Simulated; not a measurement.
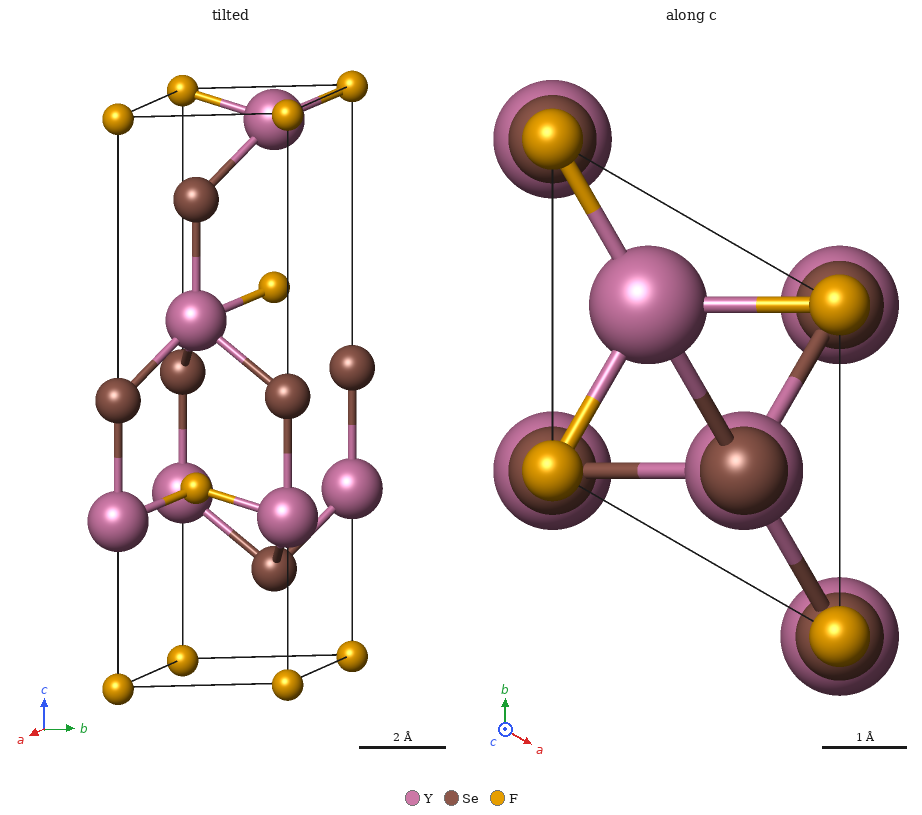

Ball-and-stick representation of a periodic structure, projected slightly off an axis and along the c axis. The frame is the conventional unit cell; atoms at its boundary are shown with their periodic copies.

YSeF, space group R3m (No. 160), a = 3.994 Å, b = 3.994 Å, c = 13.525 Å, α = 90.00°, β = 90.00°, γ = 120.00°. The model was built from a structure type filled with these elements by a generator (whether the compound takes this form wasn't checked). Earlier steps of the study may have refined or changed the cell and positions. It was run through an electronic-structure code as a DFT input.

This one geometry was computed with an electronic-structure code (DFT, plane waves, PAW) at three levels of theory: PBE+D3(BJ), HSE06 and LDA.

### Which level gives the highest pressure at this volume, and what does that say about its equilibrium volume?

Highest: HSE06 (0.8 GPa), which points to the largest equilibrium volume. Lowest, with the smallest volume: LDA (-3.9 GPa). Levels within 0.5 GPa of each other can't be told apart.

### How does the band gap change with the level of theory?

LDA: a gap of 2.59 eV, indirect; PBE+D3(BJ): a gap of 2.77 eV, indirect; HSE06: a gap of 3.78 eV, indirect.

### Collect the results in a table.

| level | cutoff (eV) | k-mesh of the run's cell | gap (eV) | pressure (GPa) |
| --- | --- | --- | --- | --- |
| PBE+D3(BJ) | 420 | 6×6×6 | 2.77 | 0.0 |
| HSE06 | 420 | 6×6×6 | 3.78 | 0.8 |
| LDA | 420 | 6×6×6 | 2.59 | -3.9 |

Gaps are taken on the k-mesh or band path of each run.

Wall-clock times with 3 atoms in the input: LDA single point, 38 s; PBE+D3(BJ) single point, 42 s; HSE06 single point, 17 min. They ran on one thread of Arm Neoverse V1. Launch command: `dft run input.yaml --threads 1 --pin off --max-ram 2560MiB --backend cpu --events-out ev --progress --plain --runs-dir out`. This isn't a like-for-like benchmark. The hosts were shared, and the program was a development build.
